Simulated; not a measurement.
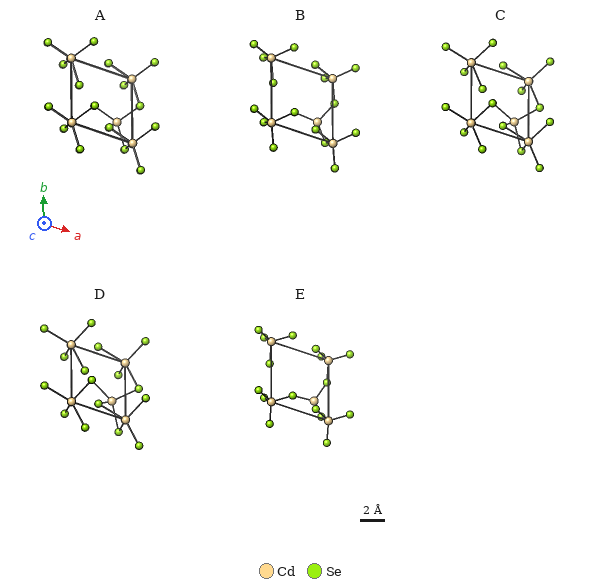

5 geometries from one relaxation of solid CdSe2 (built on the SiO2-122 type type), in shuffled order. The picture is a ball-and-stick view of the cell of the calculation, seen along the c axis.

These are results of an electronic-structure code, DFT, PBEsol, plane waves, PAW, not measurements. Set-up: plane-wave cutoff 420 eV; k-point mesh 6 × 6 × 6; occupations fermi dirac; smearing width 0.03 eV; no spin polarisation; cell and atoms relaxed; force threshold 0.01 eV/Å; at most 120 steps.

Put them in the order of the run, from the start to the converged end.

E, B, A, C, D. They are steps 0, 2, 5, 7, 15, at +5488 meV per atom, +1394 meV per atom, +386 meV per atom, +128 meV per atom relative to the last. The largest moves relative to the cell, 1.56 Å, are those of Se atoms. Cd stays in place. Cell: a = b = c 6.056 → 5.715 Å (−5.6 %), α 121.4° → 121.0°, β 121.4° → 121.0°, γ 87.6° → 88.2°. Volume −15.4 %. Among the contacts that change: Se–Se 5.623 → 3.149 Å, Se–Se 3.177 → 5.064 Å, Se–Se 4.538 → 3.028 Å, Se–Se 3.135 → 4.127 Å. Bond angles that change, for instance: Cd–Se–Cd 145.4° → 79.2°, Se–Cd–Se 110.9° → 135.9°, Se–Cd–Se 108.7° → 98.1°. The space group stays I-42d (No. 122). After 12 accepted moves (15 points after the start) the energy has fallen by 5488 meV per atom. The largest force component goes from 12 to 0.00055 eV/Å. The pressure goes from 101.84 to 0.00 GPa. The line search rejected the trial step at point 10 of the run, counted from 0. The SCF was repeated twice at an unchanged geometry on a basis and grid sized afresh for the cell, which shifted the energy by 0.6 meV per atom at most. Cost: 5.1 min on 2 threads of Intel(R) Xeon(R) Processor @ 2.50GHz (Skylake/Cascade Lake) (shared host), peak memory 0.6 GiB.
